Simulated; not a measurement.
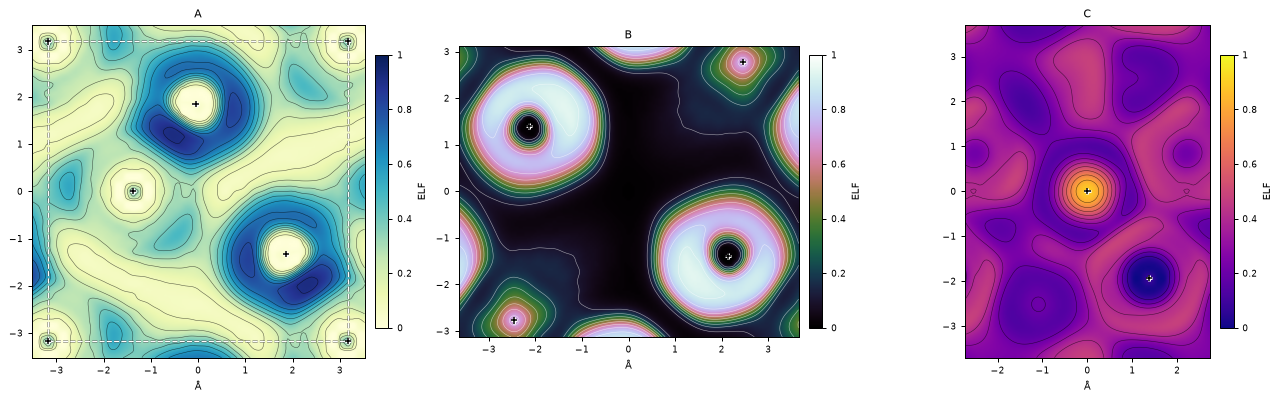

The electron localisation function of 3 systems, each on a plane through atoms (crosses mark nuclei in the plane).

These are results of an electronic-structure code, DFT LDA, scalar-relativistic, plane waves, PAW, not measurements.

System 1: NiPS3, the (010) plane of the cell of the magnetic structure. Space group C2/m; not relaxed (largest force 0.7 eV/Å); computed pressure about −5 GPa in this cell; the program warned that a starting moment wasn't kept; spin-polarised.

```yaml
crystal:
  lattice:
    - [1.92004, 0.00000, -6.31442]
    - [0.00000, -10.03818, 0.00000]
    - [-5.79848, 0.00000, 0.00060]
  atoms:
    - { symbol: Ni, position: [0.00000, 0.08340, 0.75000] }
    - { symbol: Ni, position: [0.00000, 0.58340, 0.25000] }
    - { symbol: Ni, position: [0.00000, 0.41659, 0.75000] }
    - { symbol: Ni, position: [0.00000, 0.91660, 0.25000] }
    - { symbol: P, position: [0.82887, 0.75000, 0.69225] }
    - { symbol: P, position: [0.82887, 0.25000, 0.19225] }
    - { symbol: P, position: [0.17113, 0.25000, 0.30775] }
    - { symbol: P, position: [0.17113, 0.75000, 0.80775] }
    - { symbol: S, position: [0.75895, 0.57872, 0.49834] }
    - { symbol: S, position: [0.75895, 0.07872, 0.99834] }
    - { symbol: S, position: [0.24105, 0.07872, 0.50166] }
    - { symbol: S, position: [0.24105, 0.57872, 0.00166] }
    - { symbol: S, position: [0.24175, 0.75000, 0.48859] }
    - { symbol: S, position: [0.24175, 0.25000, 0.98859] }
    - { symbol: S, position: [0.75825, 0.25000, 0.51141] }
    - { symbol: S, position: [0.75825, 0.75000, 0.01141] }
    - { symbol: S, position: [0.75895, 0.92128, 0.49834] }
    - { symbol: S, position: [0.75895, 0.42128, 0.99834] }
    - { symbol: S, position: [0.24105, 0.42128, 0.50166] }
    - { symbol: S, position: [0.24105, 0.92128, 0.00166] }
```

System 2: FeGe, the (011) plane of the conventional cell. Space group P2₁3; a generated structure, not necessarily the stable one; changed on purpose from its base cell (volume × 1.03); computed pressure about −18 GPa in this cell; spin-polarised.

```
Fe Ge
1.0
     4.74603    0.00000    0.00000
     0.00000    4.74603    0.00000
     0.00000    0.00000    4.74603
Fe Ge
4 4
Direct
  0.12657 0.12657 0.12657
  0.37343 0.87343 0.62657
  0.62657 0.37343 0.87343
  0.87343 0.62657 0.37343
  0.83854 0.83854 0.83854
  0.66146 0.16146 0.33854
  0.33854 0.66146 0.16146
  0.16146 0.33854 0.66146
```

System 3: GaP, the (100) plane of the conventional cell. Space group Pa-3; a generated structure, not necessarily the stable one; computed pressure about 12 GPa in this cell.

Match each panel to its system.

Panel A is system 3, GaP: the plane holds Ga and P. Ga–P (2.28 Å): the ELF peaks at about 0.90 in the valence shell of P, 0.8 Å from its nucleus, and is about 0.75 at the midpoint. Panel B is system 1, NiPS3: the plane holds Ni and S. Panel C is system 2, FeGe: the plane holds Fe and Ge. Fe–Ge (2.37 Å): the ELF is about 0.45 at the midpoint.

Wall time of the runs: LDA cell relaxation (16 atoms), 97 s on 4 threads of Arm Neoverse V1; LDA relaxation (8 atoms), 4.7 min on 4 threads of Arm Neoverse V2; LDA single point (20 atoms), 7.8 min on 4 threads of Arm Neoverse V2. Launch command of the longest: `dft run input.yaml --threads 4 --pin off --max-ram 12288MiB --backend cpu --events-out ev --progress --plain --runs-dir out`. Each time covers all that its run computed. The hosts were shared, so the times are rough. The program was a development build.
